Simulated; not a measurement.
# Band-structure calculation of TiO2

System: TiO2 (6 atoms in the cell).
Method: DFT, r2SCAN+rVV10, plane waves, PAW, no spin polarisation.

The structure was built on a prototype by a generator. The geometry comes from this level: r2scan-rvv10. Figures and captions count atoms from 1; the log counts them from 0 in places.

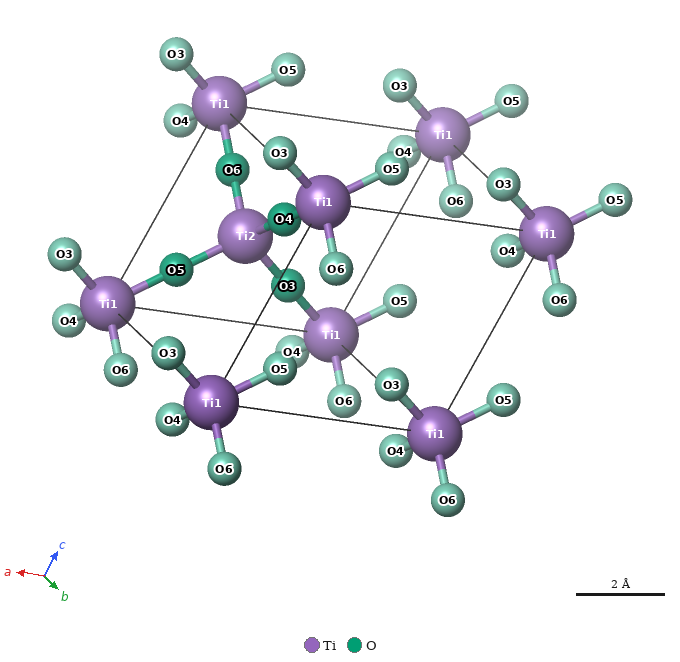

Fig. 1: The structure (ball-and-stick view of the cell of the calculation, seen at an oblique angle; neighbours outside the cell are drawn fainter; atoms are numbered from 1 in the order of the input). An atom can appear more than once, as a periodic image. Near neighbours in the periodic cell (some may lie outside the picture): Ti has 4 O at 1.81 Å; O has 2 Ti at 1.81 Å.

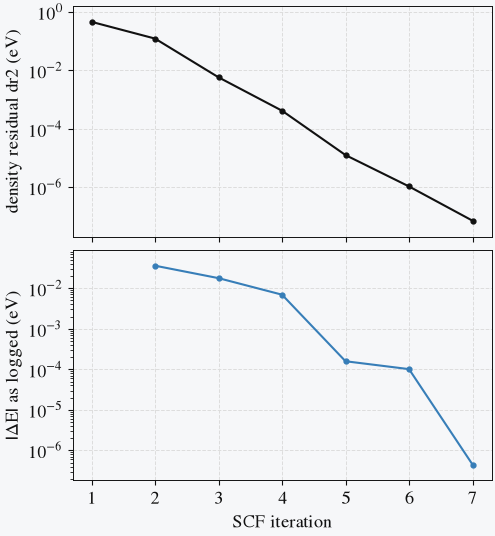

Fig. 2: Convergence of the self-consistent field: density residual dr2 and size of the energy change against the SCF iteration. The residual falls at every step.

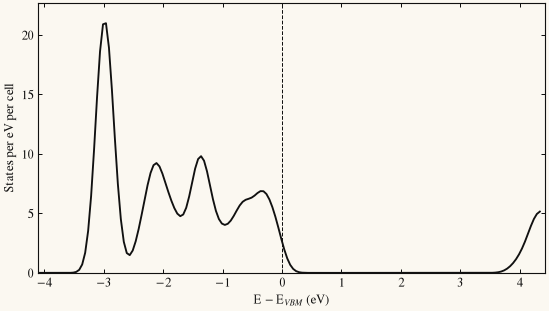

Fig. 3: Density of states (the curve is built from the levels of the k mesh with Gaussians 0.3 eV wide, which also blur the band edges), with energies from the valence-band top. There is a gap of 3.80 eV on the k-point mesh. The curves stop near 2.4 eV above the Fermi level, where the computed bands end. Small ripples come from the finite k-point mesh.

The input that produced these results follows, with the program's output.

**Input file**
```yaml
crystal:
  lattice:
    - [-2.947502392, 2.947502392, 4.1701895991]
    - [2.947502392, -2.947502392, 4.1701895991]
    - [2.947502392, 2.947502392, -4.1701895991]
  atoms:
    - { symbol: Ti, position: [0.0, 0.0, 0.0] }
    - { symbol: Ti, position: [0.75, 0.25, 0.5] }
    - { symbol: O, position: [0.375, 0.124332122, 0.249332122] }
    - { symbol: O, position: [0.874332122, 0.625, 0.749332122] }
    - { symbol: O, position: [0.875667878, 0.125, 0.250667878] }
    - { symbol: O, position: [0.875, 0.125667878, 0.750667878] }
kpoints:
  mp_grid: { grid: [8, 8, 8] }
  band_path:
    path:
      - [0.0, 0.0, 0.0]
      - [0.0, 0.0, 0.5]
      - [0.25, 0.25, 0.25]
      - [0.0, 0.5, 0.0]
      - [0.5, 0.5, -0.5]
      - [0.3748926094, 0.6251073906, -0.3748926094]
      - [-0.3748926094, 0.3748926094, 0.3748926094]
      - [-0.2497852188, 0.2497852188, 0.5]
      - [0.5, 0.5, -0.2497852188]
    npoints: 1
hamiltonian:
  xc: r2scan
  dispersion: rvv10
scf:
  occupations: { method: fermi_dirac, width: 0.03 }
  n_extra_bands: 5
output:
  forces: true
  stress: true
  eigenvalues: true
```

Command:
```bash
dft run input.yaml --threads 2 --pin off --max-ram 2211MiB --backend cpu --events-out ev --progress --plain --runs-dir out
```

**Output**
```
scf.n_extra_bands = 5 over 24 filled bands (N_el = 48.0): the run solves 29 bands
Engine: dft, x86_64-unknown-linux-gnu
Pseudopotentials: kind: paw
Pseudopotential: Ti, paw, valence charge 12, recommended cutoff 500 eV (meta_gga), Ti.paw
Pseudopotential: O, paw, valence charge 6, recommended cutoff 500 eV (meta_gga), O.paw
Functional definition: r2SCAN+rVV10
  parameter k0 = 0.174
  parameter k1 = 0.065
  parameter a1 = 4.9479
  exchange = r2scan_x(k0 = k0, k1 = k1, a1 = a1)
  correlation = r2scan_c + rvv10(11.95, 0.0093)
Crystal: 6 atoms, lattice volume = 144.919 Å³
Basis set: ecut = 500 eV, 3695 PW (Γ), exchange–correlation on 200×200×200 points (64 copies of the dense FFT grid, shifted against one another)
Bands: 29, of which v1, the nominal top of the filled ones, is band 24 counted from 1 (23 counted from 0)
Symmetry: 8 space group operations
Space group: I-42d (ITA 122), of the structure as read, at distance tolerance 5.3e-5 Å
k-points: 59 of 512 (time reversal used)
Non-local potential: Ti, projectors of the file, l = 0: 3, l = 1: 2, l = 2: 3, l = 3: 1
Non-local potential: O, projectors of the file, l = 0: 2, l = 1: 2, l = 2: 1
PAW form: soft (Blöchl's): semilocal exchange-correlation on the pseudo side does not see the compensation charge
rVV10 density: all electrons in the spheres
PAW frozen core: Ti, regenerated for the run's functional (the file was generated under x = pbe(κ = 0.804, μ = 0.2195149727645171), c = pbe(β = 0.06672455060314922))
PAW frozen core: O, regenerated for the run's functional (the file was generated under x = pbe(κ = 0.804, μ = 0.2195149727645171), c = pbe(β = 0.06672455060314922))
PAW one-centre angular grid: Ti, 590 points (default); XC on 160 Gauss nodes
PAW one-centre angular grid: O, 302 points (default); XC on 160 Gauss nodes
Initial density: superposition of atomic densities (neutral atoms: chi_scale 0, normalization atom), corrected by the library's trained network
Initial wavefunctions: pseudopotential atomic-orbital guess
Functional: x = r2scan, c = r2scan + rvv10(b = 11.95, C = 0.0093); τ floored in thin density (d = 2e-4 eV/Å³)
SCF iter   1: F=—  HF=-7288.846235 eV  |F-HF|=—  |Δ(HF+E_count)|=         —  Δρ=1.66e-2  dr2=4.47e-1  dr2_τ=3.85e-1  ethr=1.77e-3  ⟨swp⟩=5.1  Hψ=7427  notcnv=0
preconditioner: auto → Resta (q_TF=auto, 2.269 Å⁻¹)  ε∞=3.5  [insulator: Δε(μ)=4.248 eV  Ē_g=11.000 eV  σ=0.030 eV  W_gap=1.00  n_scr=26 (ndim 8)  ℏωp=17.4 eV  f_vac=0.431  D(μ)=0.00/eV (n_scr^D=0)  ε∞_Penn≈3.5  vacuum switching on, ρ_ref=8.8e-3 e/Å³]
SCF iter   2: F=—  HF=-7288.882137 eV  |F-HF|=—  |Δ(HF+E_count)|=   3.59e-2  Δρ=1.12e-2  dr2=1.20e-1  dr2_τ=3.60e-2  ethr=9.31e-4  ⟨swp⟩=3.2  Hψ=3610  notcnv=0  defer=59
SCF iter   3: F=—  HF=-7288.864430 eV  |F-HF|=—  |Δ(HF+E_count)|=   1.77e-2  Δρ=2.86e-3  dr2=5.72e-3  dr2_τ=5.94e-4  ethr=2.51e-4  ⟨swp⟩=2.2  Hψ=2608  notcnv=0  defer=59
SCF iter   4: F=—  HF=-7288.871349 eV  |F-HF|=—  |Δ(HF+E_count)|=   6.92e-3  Δρ=6.13e-4  dr2=4.15e-4  dr2_τ=5.85e-5  ethr=1.19e-5  ⟨swp⟩=2.0  Hψ=2596  notcnv=0  defer=59
SCF iter   5: F=—  HF=-7288.871507 eV  |F-HF|=—  |Δ(HF+E_count)|=   1.58e-4  Δρ=1.06e-4  dr2=1.27e-5  dr2_τ=1.01e-6  ethr=8.65e-7  ⟨swp⟩=2.1  Hψ=2307  notcnv=0  defer=59
SCF iter   6: F=—  HF=-7288.871608 eV  |F-HF|=—  |Δ(HF+E_count)|=   1.01e-4  Δρ=2.58e-5  dr2=1.08e-6  dr2_τ=6.02e-8  ethr=2.66e-8  ⟨swp⟩=2.0  Hψ=2635  notcnv=0  defer=59
SCF iter   7: F=-7288.871609 eV  HF=-7288.871609 eV  |F-HF|=4.43e-8  |Δ(HF+E_count)|=   4.48e-7  Δρ=6.65e-6  dr2=7.33e-8  dr2_τ=4.76e-9  ethr=2.08e-10  ⟨swp⟩=10.0  Hψ=8065  notcnv=0
SCF 1 converged in 7 iterations: F = -7288.871609 eV  dr2 = 7.33e-8
  greatest PAW one-centre occupation: 0.999 electrons in one spin orbital (limit 2), on the Ti atom at site 1 (counted from 0), in its partial waves of l = 0
NSCF: frozen V_eff on 9 k-points
SCF converged after 7 iterations
Free energy (F): -7288.871609 eV
Harris-Foulkes:  -7288.871609 eV  (|F-HF|=4.43e-8)
Internal energy: -7288.871609 eV  (E = F + TS)
E sigma→0 (E₀):  -7288.871609 eV
Fermi energy:    0.976804 eV
--- Per-component energies (eV) ---
  E_band       = -846.899989
  E_kinetic    = 1249.235935
  E_local      = -6472.081050  (includes V_loc(G=0)·N_el)
  E_nonlocal   = 194.502170
  E_hartree    = 2662.357841
  E_xc         = -476.132026
  E_vxc        = -689.188692  (∫ρ·V_xc dr)
  E_paw        = -2749.720938  (= ΣΔE_a)
  E_vpaw       = -501.818010  (= ΣTr[D̂ρ^β])
  E_aug_tail   = 0.003102  (compensation charges beyond the density's cutoff)
  E_vtau       = 47.734464  (kinetic-family band-sum trace: ∫τ·v_τ [+ j·A + Jᵃ·Aᵃ] dr)
  E_ewald      = -1696.401966
  E_core_change = -0.634678  (= ΣΔE_core)
  E_smearing   = -0.000000  (= −TS)
  E_closure    = 0.000000  (closes the sum)
  Σ components = -7288.871609   (vs F -7288.871609, Δ=0.00e0)
--- Forces (eV/Å), atoms counted from 1 ---
  atom   1  Ti    -0.00000000     0.00000000     0.00000000
  atom   2  Ti     0.00000000    -0.00000000     0.00000000
  atom   3  O     -0.00009666    -0.00000000     0.00000000
  atom   4  O      0.00000000    -0.00009666     0.00000000
  atom   5  O      0.00000000     0.00009666     0.00000000
  atom   6  O      0.00009666    -0.00000000     0.00000000
  max |Σ_I F_I| component: 5.22e-18 eV/Å
--- Stress (GPa, compression-positive) ---
       -0.000341      -0.000000       0.000000
        0.000000      -0.000341       0.000000
        0.000000       0.000000      -0.011039
  P = ⅓ Tr σ = -0.0039 GPa (-0.039 kbar)
--- Band table (eV; the first three rows and the last of 59) ---
  k-point 0: bands = ["-58.4535", "-58.4448", "-33.8363", "-33.8362", "-33.8362", "-33.7133", "-33.7133", "-33.7133", "-18.0385", "-17.3777", "-17.3777", "-17.3773", "-4.0881", "-4.0881", "-4.0870", "-3.7463", "-3.4550", "-3.4538", "-2.2494", "-2.2491", "-2.2491", "-0.9648", "-0.9642", "-0.9642", "2.8387", "2.8389", "3.7676", "3.7690", "3.7690"]
  k-point 1: bands = ["-58.4531", "-58.4452", "-33.8375", "-33.8374", "-33.8316", "-33.7181", "-33.7121", "-33.7120", "-18.0138", "-17.4033", "-17.3777", "-17.3774", "-4.0828", "-4.0633", "-4.0622", "-3.7560", "-3.4337", "-3.3893", "-2.3195", "-2.2631", "-2.2628", "-1.1248", "-1.0268", "-1.0262", "2.9268", "3.0193", "3.8164", "3.9085", "3.9099"]
  k-point 2: bands = ["-58.4522", "-58.4461", "-33.8403", "-33.8402", "-33.8185", "-33.7316", "-33.7092", "-33.7092", "-17.9432", "-17.4760", "-17.3780", "-17.3777", "-4.0630", "-3.9987", "-3.9979", "-3.7984", "-3.3533", "-3.1965", "-2.5036", "-2.3037", "-2.3034", "-1.5199", "-1.1658", "-1.1654", "3.1579", "3.4703", "3.9094", "4.2797", "4.2811"]
  k-point 58: bands = ["-58.4492", "-58.4492", "-33.8440", "-33.8440", "-33.7754", "-33.7754", "-33.7054", "-33.7054", "-17.7110", "-17.7110", "-17.3785", "-17.3785", "-3.9542", "-3.9542", "-3.8934", "-3.8934", "-2.9891", "-2.9891", "-2.4777", "-2.4777", "-2.3862", "-2.3862", "-1.3362", "-1.3362", "3.7472", "3.7472", "4.6054", "4.6054", "5.0023"]
```

**File bands.tsv**
```
# k_distance	band_0	band_1	band_2	band_3	band_4	band_5	band_6	band_7	band_8	band_9	band_10	band_11	band_12	band_13	band_14	band_15	band_16	band_17	band_18	band_19	band_20	band_21	band_22	band_23	band_24	band_25	band_26	band_27	band_28
# fermi_ev = 0.976804
# lock_threshold_ev = 1e-6
# [0, 0, 0] at k_distance = 0.000000
# [0, 0, 0.5] at k_distance = 0.753669
# [0.25, 0.25, 0.25] at k_distance = 1.130342
# [0, 0.5, 0] at k_distance = 1.663266
# [0.5, 0.5, -0.5] at k_distance = 2.315869
# [0.3748926094, 0.6251073906, -0.3748926094] at k_distance = 2.582561
# [-0.3748926094, 0.3748926094, 0.3748926094] at k_distance = 3.505084
# [-0.2497852188, 0.2497852188, 0.5] at k_distance = 3.771775
# [0.5, 0.5, -0.2497852188] at k_distance = 4.694299
# levels_relative_to = fermi_ev
# free_energy_ev = -7288.871609
# largest_residual_norms_ev = 7.218e-4 6.665e-4 7.929e-5 1.124e-3 1.074e-3 1.140e-3 1.113e-3 1.177e-3 5.499e-4 4.389e-4 4.589e-4 4.070e-4 6.022e-4 6.838e-4 7.864e-4 8.122e-4 7.060e-4 7.430e-4 6.816e-4 1.056e-3 3.040e-4 1.946e-4 2.007e-4 1.017e-3 9.144e-4 1.377e-3 1.732e-3 1.550e-3 1.096e-3
0.000000	-59.430282	-59.421636	-34.813093	-34.813030	-34.813030	-34.690115	-34.690115	-34.690062	-19.015340	-18.354473	-18.354473	-18.354057	-5.064919	-5.064919	-5.063824	-4.723151	-4.431797	-4.430566	-3.226235	-3.225902	-3.225902	-1.941626	-1.941025	-1.941025	1.861903	1.862117	2.790825	2.792158	2.792158
0.753669	-59.425956	-59.425956	-34.820858	-34.820858	-34.752203	-34.752203	-34.682151	-34.682151	-18.687998	-18.687998	-18.355087	-18.355087	-4.931938	-4.931938	-4.869805	-4.869805	-3.964933	-3.964933	-3.454881	-3.454881	-3.362538	-3.362538	-2.313825	-2.313825	2.770128	2.770128	3.629285	3.629285	4.024344
1.130342	-59.425955	-59.425955	-34.820861	-34.820861	-34.752182	-34.752182	-34.682168	-34.682168	-18.688003	-18.688003	-18.355055	-18.355055	-4.902038	-4.902038	-4.875270	-4.875270	-4.037485	-4.037485	-3.650893	-3.650893	-2.948190	-2.948190	-2.496966	-2.496966	2.916094	2.916094	3.380182	3.380182	4.281233
1.663266	-59.428117	-59.423797	-34.816990	-34.816948	-34.790605	-34.713420	-34.686144	-34.686108	-18.852089	-18.522928	-18.354763	-18.354486	-5.001596	-5.001051	-4.876966	-4.818268	-4.080109	-4.079276	-3.595338	-3.408308	-3.408243	-2.605359	-2.604976	-1.938328	2.287500	2.287645	3.862536	3.863455	4.031610
2.315869	-59.425956	-59.425956	-34.820826	-34.820826	-34.752208	-34.752208	-34.682178	-34.682178	-18.687808	-18.687808	-18.355296	-18.355296	-4.931007	-4.931007	-4.870196	-4.870196	-3.965948	-3.965948	-3.454484	-3.454484	-3.363016	-3.363016	-2.313028	-2.313028	2.770445	2.770445	3.628616	3.628616	4.025538
2.582561	-59.426589	-59.425321	-34.821416	-34.819684	-34.762920	-34.741436	-34.683324	-34.681606	-18.736143	-18.639475	-18.355265	-18.355100	-4.945317	-4.904737	-4.879253	-4.843929	-4.025473	-3.971866	-3.857105	-3.408973	-3.145671	-2.898746	-2.625381	-2.276108	2.620328	3.196659	3.285934	3.415294	4.229128
3.505084	-59.426589	-59.425321	-34.821416	-34.819684	-34.762920	-34.741436	-34.683324	-34.681606	-18.736143	-18.639475	-18.355265	-18.355100	-4.945317	-4.904737	-4.879253	-4.843929	-4.025473	-3.971866	-3.857105	-3.408973	-3.145671	-2.898746	-2.625381	-2.276108	2.620328	3.196659	3.285934	3.415294	4.229128
3.771775	-59.425955	-59.425955	-34.820845	-34.820845	-34.752184	-34.752184	-34.682181	-34.682181	-18.687909	-18.687909	-18.355159	-18.355159	-4.902187	-4.902187	-4.874780	-4.874780	-4.037981	-4.037981	-3.650964	-3.650964	-2.948466	-2.948466	-2.496349	-2.496349	2.916465	2.916465	3.379591	3.379591	4.282304
4.694299	-59.425955	-59.425955	-34.820845	-34.820845	-34.752184	-34.752184	-34.682181	-34.682181	-18.687909	-18.687909	-18.355159	-18.355159	-4.902187	-4.902187	-4.874780	-4.874780	-4.037981	-4.037981	-3.650964	-3.650964	-2.948466	-2.948466	-2.496349	-2.496349	2.916465	2.916465	3.379591	3.379591	4.282304
```

**Summary**

```json
{"quantity": "outcome", "value": "converged"}
{"quantity": "space group (tolerance 0.01 Å)", "value": "Fd-3m (227)"}
{"quantity": "electrons treated", "value": "48"}
{"quantity": "free energy", "value": "−7288.8716 eV"}
{"quantity": "Fermi energy", "value": "0.977 eV"}
{"quantity": "gap on the k-point mesh", "value": "3.80 eV"}
{"quantity": "pressure", "value": "0.00 GPa"}
{"quantity": "largest force (length of the vector)", "value": "under 0.001 eV/Å"}
{"quantity": "hardware", "value": "2 threads of AMD EPYC (Zen 3), 189 GiB of memory available, shared host"}
{"quantity": "wall time", "value": "70 s (CPU time 2.2 min)"}
{"quantity": "peak memory", "value": "1 GiB"}
```
